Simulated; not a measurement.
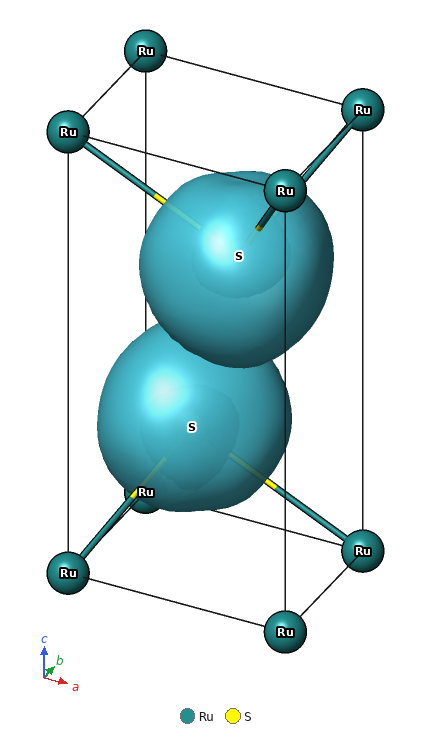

*RuS$_{2}$. Isosurface of the ELF at 0.7 (cyan), seen slightly off an axis. Only the valence region is drawn (cores and ρ < 0.01 e/Å³ removed). Sticks mark near contacts.*

Space group P-3m1; started from the CdI2 prototype, which need not be the ambient phase.

Theory: DFT PBE, spin-orbit coupling, plane waves, PAW.

In a PAW calculation such maps are meaningful between the atoms, not at the nuclei.

```
Ru S
1.0
     3.43633    0.00000    0.00000
    -1.71816    2.97595    0.00000
     0.00000    0.00000    5.15935
Ru S
1 2
Direct
  0.00000 0.00000 0.00000
  0.33333 0.66667 0.25378
  0.66667 0.33333 0.74622
```

### Describe the localisation domains.

The surface consists of two regions wrapped around S (the valence shell of each), counted in one cell of 3 atoms. Any copies at cell faces, edges or corners count once. Along the contacts the grid gives the following. Ru–S (2.38 Å): the ELF peaks at about 0.85 in the valence shell of S, 0.8 Å from its nucleus, and is about 0.40 at the midpoint.

### Does the calculation give a band gap?

It has no gap at the Fermi level in this calculation; for some compounds with open d or f shells that is a failure of the functional, or of the magnetic order tried, and not a property.

Run time: the PBE single point with spin-orbit coupling behind this (3 atoms in its input) took 57 s on 2 threads of Arm Neoverse V2, with a peak memory of 0.71 GiB. The command was `dft run input.yaml --threads 2 --pin off --max-ram 2662MiB --backend cpu --events-out ev --progress --plain --runs-dir out`. The host was shared with other jobs. The program was a development build.
